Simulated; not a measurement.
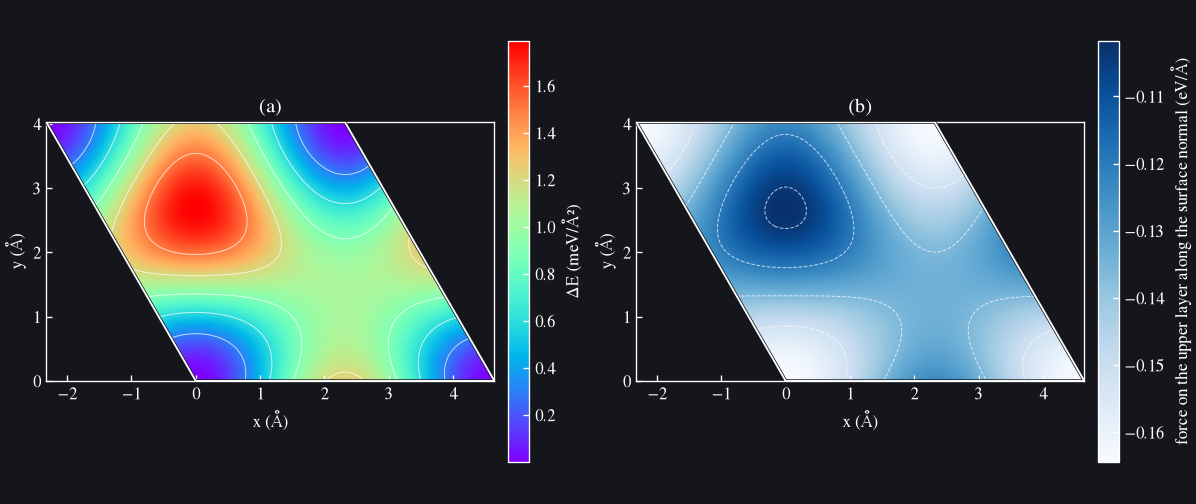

A bilayer of two InSb sheets of the honeycomb type, the upper one turned by 180 degrees about the normal (4 atoms in the cell). 
- The upper layer of a bilayer is slid over the lower one; relaxed at each slide: nothing; the origin of the map has Sb4 above In1; the distance between the facing planes is held at 4.40 Å.
- Places are given modulo a cell vector. The map is drawn in real space over the plane of the slide.
- The grid has 9 × 9 points; 19 points were computed and 62 follow by symmetry.
- Energies: meV/Å², counted from the lowest grid point.
- At a held distance the lowest stacking need not be the one that binds best once the distance relaxes.
- These are results of DFT PBE+D3(BJ), scalar-relativistic, plane waves, PAW, not measurements. Settings: cutoff 420 eV, k-mesh 6×6×1, gaussian smearing 0.05 eV, no spin polarisation.

Panel (a) is the energy; panel (b) is the computed force on the upper layer along the surface normal, in eV/Å.

Drawn: a smooth colour map with a few white contour lines, the outline of one cell of the plane. Between grid points the surface is interpolated.

Question: How does the force on the upper layer along the surface normal vary over the map, and what is it at the lowest grid point?

Answer: It runs from −0.16 eV/Å at (0/9, 0/9) of the cell vectors to −0.10 eV/Å at (3/9, 6/9) of the cell vectors. At the lowest grid point, (0/9, 0/9) of the cell vectors, it is −0.16 eV/Å.

PAW datasets: the set soft_1.

The run behind this (4 atoms in its input) took 5.7 min on one thread of Arm Neoverse V1. The command was `dft run input.yaml --threads 1 --pin off --max-ram 3072MiB --backend cpu --events-out ev --progress --plain --runs-dir out`. The host was shared with other jobs. The program was a development build.
